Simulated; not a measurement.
LuSi2Ni2

Input file:

```
crystal:
  lattice:
    - [-1.9585842774, 1.9585842774, 4.7542069621]
    - [1.9585842774, -1.9585842774, 4.7542069621]
    - [1.9585842774, 1.9585842774, -4.7542069621]
  atoms:
    - { symbol: Lu, position: [0.0, 0.0, 0.0] }
    - { symbol: Ni, position: [0.75, 0.25, 0.5], spin: 0.8 }
    - { symbol: Ni, position: [0.25, 0.75, 0.5], spin: -0.8 }
    - { symbol: Si, position: [0.3750920658, 0.3750920658, 0.0] }
    - { symbol: Si, position: [0.6249079342, 0.6249079342, 0.0] }
basis:
  ecutwfc: 420
  ecutrho_ratio: 4
kpoints:
  mp_grid: { grid: [10, 10, 10] }
hamiltonian:
  xc: pbe
scf:
  occupations: { method: gaussian, width: 0.05 }
output:
  forces: true
  stress: true
  eigenvalues: true
  populations: true
  write_density: true
  write_potential: true
  elf: true
  volumetric_format: npy
magnetization:
  spin_polarized: true
```

Launched as:

```sh
dft run input.yaml --threads 4 --pin off --max-ram 8192MiB --backend cpu --events-out ev --progress --plain --runs-dir out
```

Below, planes, directions and counts refer to the conventional cell (a = 3.92 Å, b = 3.92 Å, c = 9.51 Å, α = 90.00°, β = 90.00°, γ = 90.00°).

Space group I4/mmm; started from the ThCr2Si2 prototype; the program warned that a starting moment wasn't kept; spin-polarised, but the moments vanished.

These are results of an electronic-structure code, DFT PBE, scalar-relativistic, plane waves, PAW, not measurements.

Core electrons are frozen (PAW), and the valence fields are smoothed inside the atomic spheres.

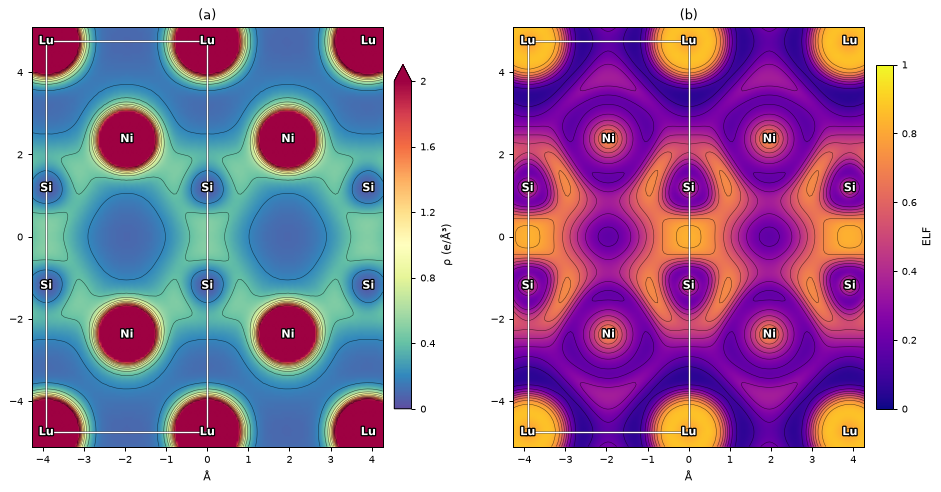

Figure 1. (a) valence electron density; (b) electron localisation function on the (010) plane of the conventional cell.

Question: Interpret the plot.

Answer: Atoms in the plane: Lu, Ni and Si.
Si–Ni (2.29 Å): ρ at the midpoint is about 0.48 e/Å³; the ELF peaks at about 0.70 in the valence shell of Si, 0.9 Å from its nucleus, and is about 0.45 at the midpoint.
Si–Si (2.38 Å): ρ is about 0.48 e/Å³ halfway; the ELF peaks at about 0.85 between the atoms.
Lu–Ni (3.08 Å): ρ at the midpoint is about 0.16 e/Å³; the ELF is about 0.20 at the midpoint: no shared electron pair shows on this line.
Between the atoms the lowest density in this plane is 0.09 e/Å³.
The features right at Lu and Ni lie inside the PAW spheres, where the map follows smoothed inner orbitals and isn't to be read closely.

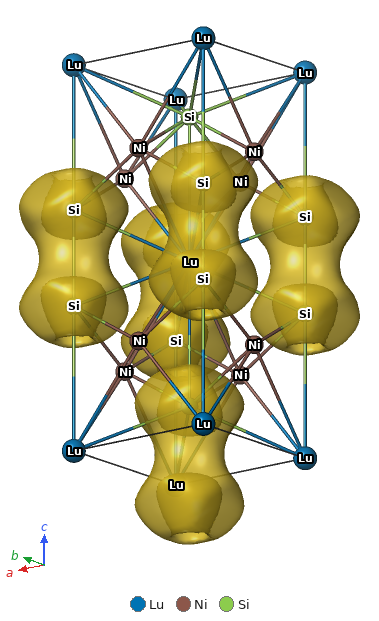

Figure 2. Isosurface of the ELF at 0.6 (yellow), seen at an oblique angle. Only the valence region is drawn (cores and ρ < 0.01 e/Å³ removed). Sticks mark near contacts.

Question: What do the ELF domains correspond to?

Answer: The ELF exceeds this value in two regions between bonded Si–Si atoms, counted in one cell of 10 atoms. Any copies at cell faces, edges or corners count once.

Question: Does the calculation give a band gap?

Answer: It has no gap at the Fermi level in this calculation.

Timing: the PBE single point behind this (5 atoms in its input) took 2.2 min (wall time) on 4 threads of Arm Neoverse V1, with a peak memory of 0.94 GiB. The host was shared, and the program was a development build.
